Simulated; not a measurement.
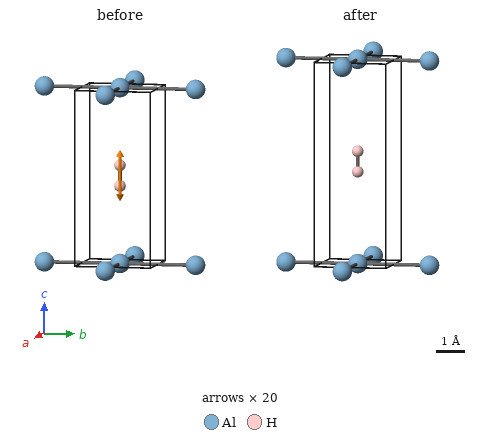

The structure of crystalline AlH$_{2}$ (a generated structure, set up in Pmmm) before (left) and after (right) a relaxation, at one scale. The orange arrows give the displacements (the part carried along by the change of the cell is left out), magnified 20 times.

A ball-and-stick model of the cell of the calculation, seen slightly off an axis.

These are results of DFT PBE, scalar-relativistic, plane waves, PAW, not measurements.

Input
```yaml
crystal:
  lattice:
    - [2.5728094986, 0.0, 0.0]
    - [0.0, 2.805841243, 0.0]
    - [0.0, 0.0, 6.4208910542]
  atoms:
    - { symbol: Al, position: [0.5, 0.5, 0.0] }
    - { symbol: H, position: [0.5, 0.5, 0.5591238408] }
    - { symbol: H, position: [0.5, 0.5, 0.4408761592] }
basis:
  ecutwfc: 420
kpoints:
  mp_grid: { grid: [18, 16, 8] }
hamiltonian:
  xc: pbe
scf:
  occupations: { method: gaussian, width: 0.1 }
output:
  forces: true
  stress: true
  eigenvalues: true
relax:
  adjacent_minimum: "off"
  f_tol: 0.01
  max_steps: 80
  cell: { stress_tol: 0.05 }
```

Launched with:
```bash
dft run input.yaml --threads 1 --pin off --max-ram 2560MiB --backend cpu --events-out ev --progress --plain --runs-dir out
```

Summarise the run.

Answer. The largest moves relative to the cell, 0.066 Å, are those of H2 and H3. H3 goes along +c. Al stays in place. The drawn cell changes as follows: a 2.573 → 2.684 Å (+4.3 %), b 2.806 → 2.664 Å (−5.1 %), c 6.421 → 7.462 Å (+16.2 %); the volume changes by +15.1 %. Near-neighbour distances that change, for instance: Al1–Al1 2.806 → 2.664 Å, Al1–Al1 (another image) 2.573 → 2.684 Å, H2–H3 0.759 → 0.751 Å. The space group, which depends on the tolerance, stays Pmmm (No. 47). After 12 accepted moves (15 points after the start) the energy has fallen by 10.3 meV per atom. Largest force component: 0.025 eV/Å at the start, 0.0037 eV/Å at the end. Pressure: 0.08 GPa at the start and 0.01 GPa at the end. At 3 points the geometry stayed and the basis and grid were re-selected for the new cell (energy shift of 1.6 meV per atom at most each time).

Cost: the PBE cell relaxation behind this (3 atoms in its input) took 2.1 min of wall time on one thread of Arm Neoverse V2, with a peak memory of 0.48 GiB. The host was shared, so the time is rough. The program was a development build.
